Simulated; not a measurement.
## Geometry relaxation, with input and output: Al (part 3 of 3)

Continued. System: Al (P-31m, 10 atoms in the cell). Method: DFT PBE, scalar-relativistic, plane waves, PAW, no spin polarisation; cutoff 420 eV, 6×6×8 k-mesh, Gaussian smearing of 0.1 eV. The structure was made by a generator, so it may or may not be a known phase.

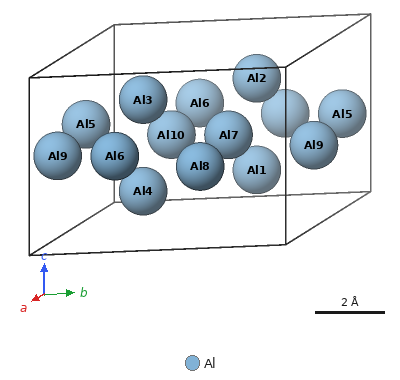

**Figure 1.** The geometry at step 6 of the log (spheres-only view of the cell of the calculation, seen slightly off an axis; atoms are numbered from 1 in the order of the input).

Trajectory as extended XYZ, continued:
```
10
Lattice="7.4842 0.0000 0.0000 -3.7421 6.4815 0.0000 0.0000 0.0000 5.5438" Properties=species:S:1:pos:R:3:forces:R:3 step=2 energy=-5370.23644 pressure_GPa=0.07
Al    0.0000    4.3210    1.3100    0.0000   0.0000  -0.0181
Al    0.0000    4.3210    4.2338    0.0000   0.0000   0.0181
Al    3.7421    2.1605    4.2338    0.0000   0.0000   0.0181
Al    3.7421    2.1605    1.3100    0.0000   0.0000  -0.0181
Al    2.4798    0.0000    3.1084   -0.0036   0.0000  -0.0003
Al   -1.2399    2.1476    3.1084    0.0018  -0.0031  -0.0003
Al    2.5022    4.3339    3.1084    0.0018   0.0031  -0.0003
Al   -2.5022    4.3339    2.4354   -0.0018   0.0031   0.0003
Al    5.0044    0.0000    2.4354    0.0036   0.0000   0.0003
Al    1.2399    2.1476    2.4354   -0.0018  -0.0031   0.0003
10
Lattice="7.5031 0.0000 0.0000 -3.7515 6.4979 0.0000 0.0000 0.0000 5.5112" Properties=species:S:1:pos:R:3:forces:R:3 step=3 energy=-5370.23834 pressure_GPa=0.05
Al    0.0000    4.3319    1.3045    0.0000   0.0000   0.0185
Al    0.0000    4.3319    4.2067    0.0000   0.0000  -0.0185
Al    3.7515    2.1660    4.2067    0.0000   0.0000  -0.0185
Al    3.7515    2.1660    1.3045    0.0000   0.0000   0.0185
Al    2.4863    0.0000    3.0877    0.0036   0.0000  -0.0099
Al   -1.2431    2.1532    3.0877   -0.0018   0.0031  -0.0099
Al    2.5084    4.3447    3.0877   -0.0018  -0.0031  -0.0099
Al   -2.5084    4.3447    2.4235    0.0018  -0.0031   0.0099
Al    5.0168    0.0000    2.4235   -0.0036   0.0000   0.0099
Al    1.2431    2.1532    2.4235    0.0018   0.0031   0.0099
10
Lattice="7.5511 0.0000 0.0000 -3.7756 6.5395 0.0000 0.0000 0.0000 5.4486" Properties=species:S:1:pos:R:3:forces:R:3 step=4 energy=-5370.24256 pressure_GPa=0.02
Al    0.0000    4.3596    1.3036    0.0000   0.0000  -0.0086
Al    0.0000    4.3596    4.1449    0.0000   0.0000   0.0086
Al    3.7756    2.1798    4.1449    0.0000   0.0000   0.0086
Al    3.7756    2.1798    1.3036    0.0000   0.0000  -0.0086
Al    2.5050    0.0000    3.0330    0.0103   0.0000  -0.0309
Al   -1.2525    2.1694    3.0330   -0.0052   0.0089  -0.0309
Al    2.5231    4.3701    3.0330   -0.0052  -0.0089  -0.0309
Al   -2.5231    4.3701    2.4155    0.0052  -0.0089   0.0309
Al    5.0461    0.0000    2.4155   -0.0103   0.0000   0.0309
Al    1.2525    2.1694    2.4155    0.0052   0.0089   0.0309
10
Lattice="7.6026 0.0000 0.0000 -3.8013 6.5841 0.0000 0.0000 0.0000 5.3836" Properties=species:S:1:pos:R:3:forces:R:3 step=5 energy=-5370.25191 pressure_GPa=0.06
Al    0.0000    4.3894    1.2970    0.0000   0.0000   0.0096
Al    0.0000    4.3894    4.0867    0.0000   0.0000  -0.0096
Al    3.8013    2.1947    4.0867    0.0000   0.0000  -0.0096
Al    3.8013    2.1947    1.2970    0.0000   0.0000   0.0096
Al    2.5281    0.0000    2.9589    0.0100   0.0000  -0.0488
Al   -1.2640    2.1894    2.9589   -0.0050   0.0087  -0.0488
Al    2.5373    4.3947    2.9589   -0.0050  -0.0087  -0.0488
Al   -2.5373    4.3947    2.4247    0.0050  -0.0087   0.0488
Al    5.0745    0.0000    2.4247   -0.0100   0.0000   0.0488
Al    1.2640    2.1894    2.4247    0.0050   0.0087   0.0488
10
Lattice="7.6522 0.0000 0.0000 -3.8261 6.6270 0.0000 0.0000 0.0000 5.3319" Properties=species:S:1:pos:R:3:forces:R:3 step=6 energy=-5370.26699 pressure_GPa=0.06
Al    0.0000    4.4180    1.2908    0.0000   0.0000   0.0282
Al    0.0000    4.4180    4.0411    0.0000   0.0000  -0.0282
Al    3.8261    2.2090    4.0411    0.0000   0.0000  -0.0282
Al    3.8261    2.2090    1.2908    0.0000   0.0000   0.0282
Al    2.5509    0.0000    2.8742    0.0162   0.0000  -0.0540
Al   -1.2754    2.2091    2.8742   -0.0081   0.0141  -0.0540
Al    2.5507    4.4179    2.8742   -0.0081  -0.0141  -0.0540
Al   -2.5507    4.4179    2.4577    0.0081  -0.0141   0.0540
Al    5.1013    0.0000    2.4577   -0.0162   0.0000   0.0540
Al    1.2754    2.2091    2.4577    0.0081   0.0141   0.0540
10
Lattice="7.7529 0.0000 0.0000 -3.8765 6.7142 0.0000 0.0000 0.0000 5.2891" Properties=species:S:1:pos:R:3:forces:R:3 step=7 energy=-5370.28690 pressure_GPa=-0.41
Al    0.0000    4.4762    1.2847    0.0000   0.0000   0.0811
Al    0.0000    4.4762    4.0044    0.0000   0.0000  -0.0811
Al    3.8765    2.2381    4.0044    0.0000   0.0000  -0.0811
Al    3.8765    2.2381    1.2847    0.0000   0.0000   0.0811
Al    2.6076    0.0000    2.6676   -0.1508   0.0000  -0.0093
Al   -1.3038    2.2582    2.6676    0.0754  -0.1306  -0.0093
Al    2.5727    4.4560    2.6676    0.0754   0.1306  -0.0093
Al   -2.5727    4.4560    2.6215   -0.0754   0.1306   0.0093
Al    5.1453    0.0000    2.6215    0.1508   0.0000   0.0093
Al    1.3038    2.2582    2.6215   -0.0754  -0.1306   0.0093
10
Lattice="7.7076 0.0000 0.0000 -3.8538 6.6750 0.0000 0.0000 0.0000 5.3014" Properties=species:S:1:pos:R:3:forces:R:3 step=8 energy=-5370.30102 pressure_GPa=-0.03
Al    0.0000    4.4500    1.2896    0.0000   0.0000   0.0121
Al    0.0000    4.4500    4.0118    0.0000   0.0000  -0.0121
Al    3.8538    2.2250    4.0118    0.0000   0.0000  -0.0121
Al    3.8538    2.2250    1.2896    0.0000   0.0000   0.0121
Al    2.5795    0.0000    2.6601   -0.0031   0.0000  -0.0025
Al   -1.2897    2.2339    2.6601    0.0016  -0.0027  -0.0025
Al    2.5641    4.4411    2.6601    0.0016   0.0027  -0.0025
Al   -2.5641    4.4411    2.6413   -0.0016   0.0027   0.0025
Al    5.1282    0.0000    2.6413    0.0031   0.0000   0.0025
Al    1.2897    2.2339    2.6413   -0.0016  -0.0027   0.0025
10
Lattice="7.7053 0.0000 0.0000 -3.8526 6.6730 0.0000 0.0000 0.0000 5.3005" Properties=species:S:1:pos:R:3:forces:R:3 step=9 energy=-5370.30117 pressure_GPa=0.00
Al    0.0000    4.4487    1.2901    0.0000   0.0000  -0.0011
Al    0.0000    4.4487    4.0105    0.0000   0.0000   0.0011
Al    3.8526    2.2243    4.0105    0.0000   0.0000   0.0011
Al    3.8526    2.2243    1.2901    0.0000   0.0000  -0.0011
Al    2.5783    0.0000    2.6537   -0.0004   0.0000  -0.0009
Al   -1.2892    2.2329    2.6537    0.0002  -0.0004  -0.0009
Al    2.5635    4.4401    2.6537    0.0002   0.0004  -0.0009
Al   -2.5635    4.4401    2.6469   -0.0002   0.0004   0.0009
Al    5.1270    0.0000    2.6469    0.0004   0.0000   0.0009
Al    1.2892    2.2329    2.6469   -0.0002  -0.0004   0.0009
10
Lattice="7.7053 0.0000 0.0000 -3.8526 6.6730 0.0000 0.0000 0.0000 5.3005" Properties=species:S:1:pos:R:3:forces:R:3 step=10 energy=-5370.30305 pressure_GPa=0.01
Al    0.0000    4.4487    1.2901    0.0000   0.0000  -0.0010
Al    0.0000    4.4487    4.0105    0.0000   0.0000   0.0010
Al    3.8526    2.2243    4.0105    0.0000   0.0000   0.0010
Al    3.8526    2.2243    1.2901    0.0000   0.0000  -0.0010
Al    2.5783    0.0000    2.6537   -0.0001   0.0000  -0.0009
Al   -1.2892    2.2329    2.6537    0.0001  -0.0001  -0.0009
Al    2.5635    4.4401    2.6537    0.0001   0.0001  -0.0009
Al   -2.5635    4.4401    2.6469   -0.0001   0.0001   0.0009
Al    5.1270    0.0000    2.6469    0.0001   0.0000   0.0009
Al    1.2892    2.2329    2.6469   -0.0001  -0.0001   0.0009
```

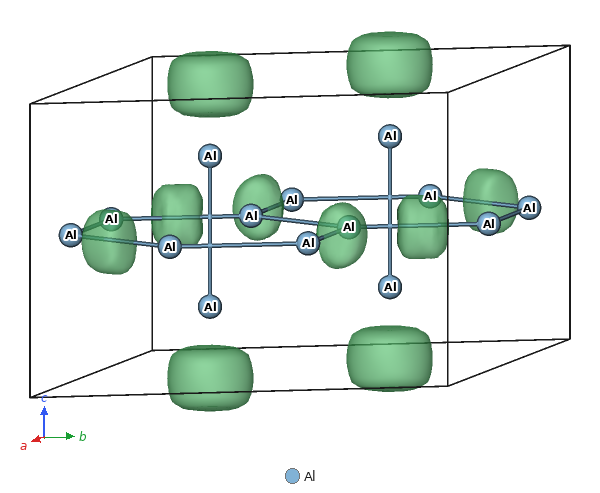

**Figure 2.** Isosurface of the electron localisation function at 0.85 (green), seen slightly off an axis. Only the valence region is drawn (cores and ρ < 0.01 e/Å³ removed). Sticks mark near contacts. The outline is the cell set on symmetry axes. Along the contacts the grid gives the following. Al–Al (2.55 Å): the ELF peaks at about 0.80 between the atoms, as expected for localised, shared-pair bonding. Al–Al (2.72 Å): the ELF peaks at about 0.65 between the atoms. The fields are those of the smooth PAW valence density.

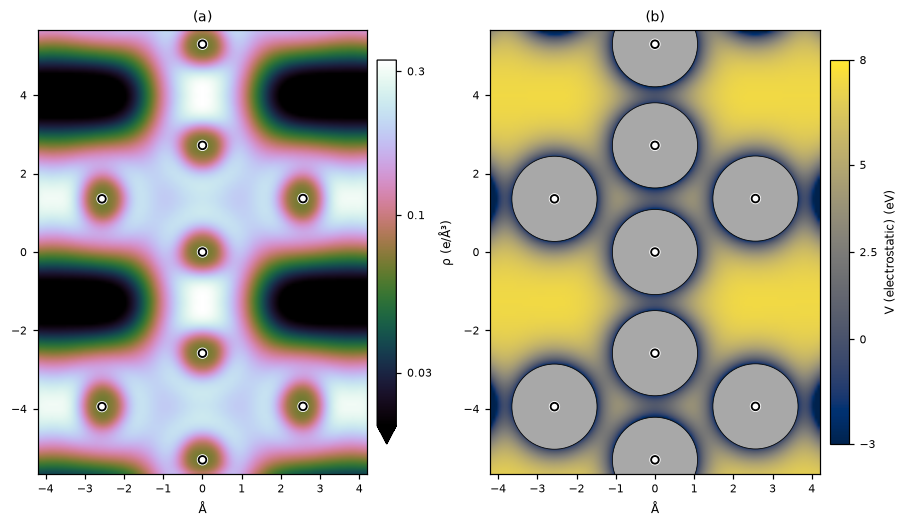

**Figure 3.** (a) valence charge density (pseudo); (b) electrostatic potential (local pseudopotential plus Hartree) felt by an electron on the (100) plane of the conventional cell. Circles mark the nuclei in the plane (Al). Grey discs, where drawn, cover atomic cores. The section cuts through Al sites. Al–Al (2.72 Å): the density is about 0.23 e/Å³ at the midpoint. Away from the nuclei the density in this plane falls to 0.01 e/Å³ at its lowest. Outside the cores the potential energy rises away from the atoms and is highest about 2.6 Å from the nearest atoms; outside the discs it spans about 10 eV, and its zero is arbitrary.

The run was set up as follows.

Input file:
```yaml
crystal:
  lattice:
    - [7.482852323, 0.0, 0.0]
    - [-3.7414261615, 6.4803402045, 0.0]
    - [0.0, 0.0, 5.6073991815]
  atoms:
    - { symbol: Al, position: [0.3333333333, 0.6666666667, 0.2350507701] }
    - { symbol: Al, position: [0.3333333333, 0.6666666667, 0.7649492299] }
    - { symbol: Al, position: [0.6666666667, 0.3333333333, 0.7649492299] }
    - { symbol: Al, position: [0.6666666667, 0.3333333333, 0.2350507701] }
    - { symbol: Al, position: [0.3310825759, 0.0, 0.5606817749] }
    - { symbol: Al, position: [0.0, 0.3310825759, 0.5606817749] }
    - { symbol: Al, position: [0.6689174241, 0.6689174241, 0.5606817749] }
    - { symbol: Al, position: [0.0, 0.6689174241, 0.4393182251] }
    - { symbol: Al, position: [0.6689174241, 0.0, 0.4393182251] }
    - { symbol: Al, position: [0.3310825759, 0.3310825759, 0.4393182251] }
basis:
  ecutwfc: 420
kpoints:
  mp_grid: { grid: [6, 6, 8] }
hamiltonian:
  xc: pbe
scf:
  occupations: { method: gaussian, width: 0.1 }
output:
  forces: true
  stress: true
  eigenvalues: true
  write_density: true
  write_potential: true
  elf: true
  volumetric_format: npy
relax:
  adjacent_minimum: "off"
  f_tol: 0.01
  max_steps: 80
  cell: { stress_tol: 0.05 }
```

Command:
```bash
dft run input.yaml --threads 1 --pin off --max-ram 2560MiB --backend cpu --events-out ev --progress --plain --runs-dir out
```

Summary:

```json
{"quantity": "outcome", "value": "converged"}
{"quantity": "space group (tolerance 0.01 Å)", "value": "P-31m (162) → P6/mmm (191)"}
{"quantity": "electrons treated", "value": "30"}
{"quantity": "free energy", "value": "−5370.3030 eV"}
{"quantity": "Fermi energy", "value": "3.101 eV"}
{"quantity": "gap on the k-point mesh", "value": "none (metallic)"}
{"quantity": "pressure", "value": "0.01 GPa"}
{"quantity": "final volume", "value": "272.54 Å³"}
{"quantity": "largest force (length of the vector) at the end", "value": "0.001 eV/Å"}
{"quantity": "final cell", "value": "a = 7.705 Å, b = 7.705 Å, c = 5.301 Å, α = 90.00°, β = 90.00°, γ = 120.00°"}
{"quantity": "hardware", "value": "1 thread of Intel Xeon @ 2.50GHz (Skylake/Cascade Lake), 189 GiB of memory available, shared host"}
{"quantity": "wall time", "value": "7.2 min"}
{"quantity": "peak memory", "value": "0.62 GiB"}
```
